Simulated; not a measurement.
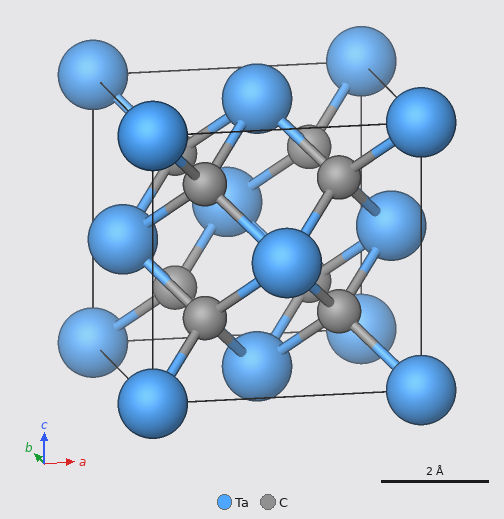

Drawn in the ball-and-stick manner and seen slightly off an axis. The edges of the conventional unit cell are marked. Cell: a = 5.15 Å, b = 5.15 Å, c = 5.15 Å, α = 90.00°, β = 90.00°, γ = 90.00°.

Origin of the cell: a structure type filled with these elements by a generator (whether the compound takes this form wasn't checked). Earlier steps of the study may have refined or changed the cell and positions. It went into a calculation with the program.

> Caption:

The structure is one of TaC$_{2}$. Space group: Fm-3m (No. 225). Lattice: face-centred cubic. The prototype is fluorite (CaF₂ type). The cell has 12 atoms, namely 4 Ta, 8 C. Each Ta has eight C in a cubic arrangement at about 2.2 Å. The C atoms are each bonded to four Ta in a tetrahedral arrangement at about 2.2 Å. Some metal-metal contacts may not be counted. The bonds build a three-dimensional framework.

Theory: DFT PBE, scalar-relativistic, plane waves, PAW. Numerical settings: a kinetic-energy cutoff of 420 eV, k-points about 0.13 Å⁻¹ apart, Gaussian smearing of 0.1 eV, no spin polarisation.

> What is the band gap, if any?

No gap: in this calculation bands cross the Fermi level.

> Give the Bader charge of each element.

Ta +2.11 e; C -1.06 e.

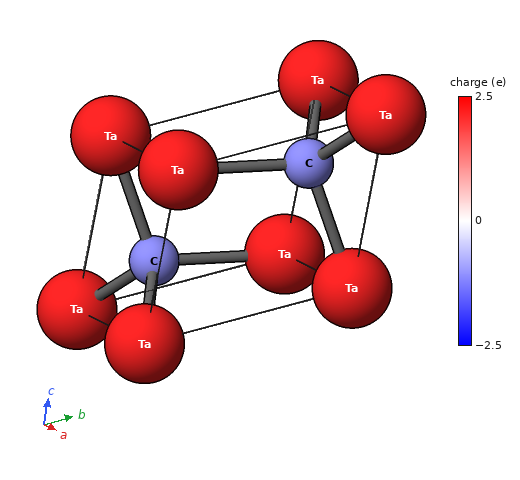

The atoms coloured by those charges. The run's cell of 3 atoms is drawn, so axes and origin can differ from the first picture.

> Is the structure relaxed at this level of theory?

Yes. All forces vanish to within 0.01 eV/Å. The pressure is 0.0 GPa, close to zero.

Run time: the PBE single point behind this (3 atoms in its input) needed 34 s on one thread of Intel Xeon Platinum 8488C (Sapphire Rapids), with a peak memory of 0.44 GiB. Launch command: `dft run input.yaml --threads 1 --pin off --max-ram 2560MiB --backend cpu --events-out ev --progress --plain --runs-dir out`. The host was shared with other jobs. The program was a development build.
